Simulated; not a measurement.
System: antifluorite-type Na$_{2}$Te, space group Fm-3m, 3 atoms in the primitive cell, relaxed with r2SCAN; cubic a = 7.278 Å. Starting point: PBE, built-in PAW set, no spin polarisation, no spin-orbit coupling, 4×4×4 k mesh, 420 eV cutoff, fixed occupations. Many-body step: G0W0 with empty bands 156, screening cutoff 80 eV and frequency treatment contour deformation.

In PBE the smallest gap over these k points is 2.08 eV, with direct gaps of 2.08 eV at Γ, 3.65 eV at X and 3.68 eV at L.

What does G0W0 give?

Over the k points that were corrected, the smallest gap goes from 2.08 eV in PBE (direct at Γ) to 3.34 eV in G0W0 (direct at Γ), a change of +1.26 eV (+60 %). Counted from the valence top, the lowest empty level moves by +1.26 eV at Γ, +1.07 eV at X and +1.38 eV at L; over the 7 points that were corrected the shifts run from +1.07 to +1.39 eV: a spread of 0.32 eV on a mean of 1.26 eV, so one scissor shift describes this level only roughly. The quasiparticle weight (renormalisation factor) lies between 0.74 and 0.80 for the top filled and first empty levels.

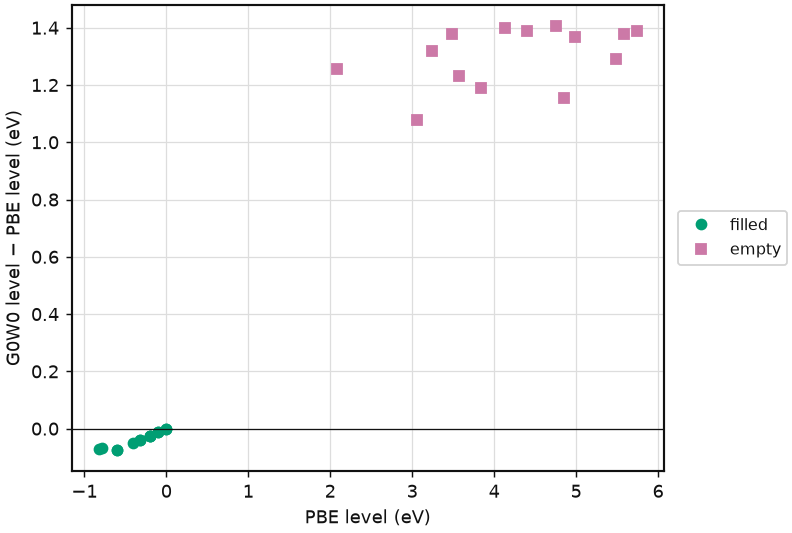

Change of each level from PBE to G0W0 against its PBE energy, both sets counted from their own valence top.

```
k point  PBE direct gap (eV)  G0W0 direct gap (eV)
      Γ                 2.08                  3.34
      X                 3.65                  4.80
      L                 3.68                  5.09
```

Spin-orbit coupling is left out, which matters for Te. The k mesh is thin for GW. The cell was built by a generator and needn't be a form met in nature. Bands, cutoffs and mesh are finite, so these values aren't at the basis limit.

The run behind this (3 atoms in its input) took 11 s on 2 threads of Intel Xeon 6975P-C (Granite Rapids), with a peak memory of 0.54 GiB. Command: `dft run input.yaml --threads 2 --pin off --max-ram 3686MiB --backend cpu --events-out ev --progress --plain --runs-dir out`. The host was shared, and the program was a development build.
